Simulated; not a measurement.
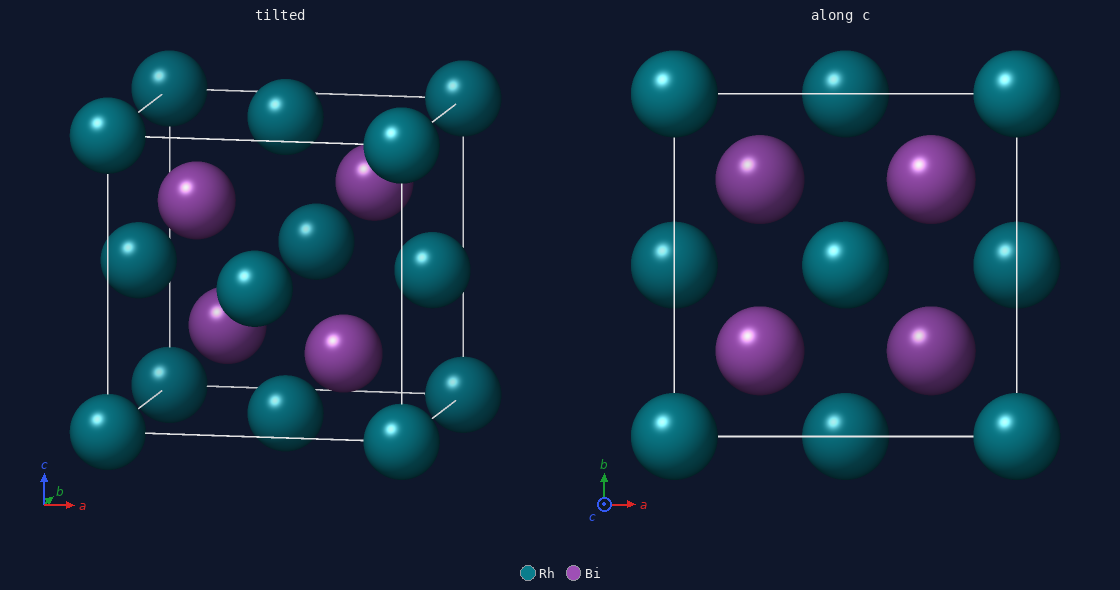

The crystal in a spheres-only representation, seen slightly off an axis and along the c axis. The edges of the conventional unit cell are marked.

BiRh, zinc blende (sphalerite type), space group F-43m (No. 216), a = 6.105 Å, b = 6.105 Å, c = 6.105 Å, α = 90.00°, β = 90.00°, γ = 90.00°. The cell started as a structure type filled with these elements by a generator (whether the compound takes this form wasn't checked). Earlier steps of the study, as a rule a relaxation of our own, may have changed the cell and positions, so they can lie some per cent off the listed ones. A calculation with the program used it as input.

This one geometry was computed with an electronic-structure code (DFT, plane waves, PAW) at five levels of theory: PBE, PBEsol, PBE with spin-orbit coupling, LDA and r2SCAN.

### Which level gives the highest pressure at this volume, and what does that say about its equilibrium volume?

Highest: PBE (0.1 GPa) and PBE with spin-orbit coupling (0.2 GPa), which points to the largest equilibrium volume. Lowest, with the smallest volume: LDA (-5.6 GPa). Levels within 0.5 GPa of each other can't be told apart.

### How does the band gap change with the level of theory?

All levels give a metal.

### Collect the results in a table.

| level | cutoff (eV) | k-mesh of the run's cell | gap (eV) | pressure (GPa) |
| --- | --- | --- | --- | --- |
| PBE | 420 | 10×10×10 | metal | 0.1 |
| PBEsol | 420 | 10×10×10 | metal | -3.5 |
| PBE with spin-orbit coupling | 420 | 10×10×10 | metal | 0.2 |
| LDA | 420 | 10×10×10 | metal | -5.6 |
| r2SCAN | 500 | 10×10×10 | metal | -2.2 |

Gaps are taken on the k-mesh, the band path or extra points of each run.

Wall times with 2 atoms in the input: LDA single point, 2.6 s; PBEsol single point, 2.6 s; r2SCAN single point, 7.7 s; PBE single point with spin-orbit coupling, 19 s; PBE single point, 19 s. They ran on 2 threads of Arm Neoverse V2. Launch command: `dft run input.yaml --threads 2 --pin off --max-ram 2662MiB --backend cpu --events-out ev --progress --plain --runs-dir out`. This isn't a like-for-like benchmark. The hosts were shared, and the program was a development build.
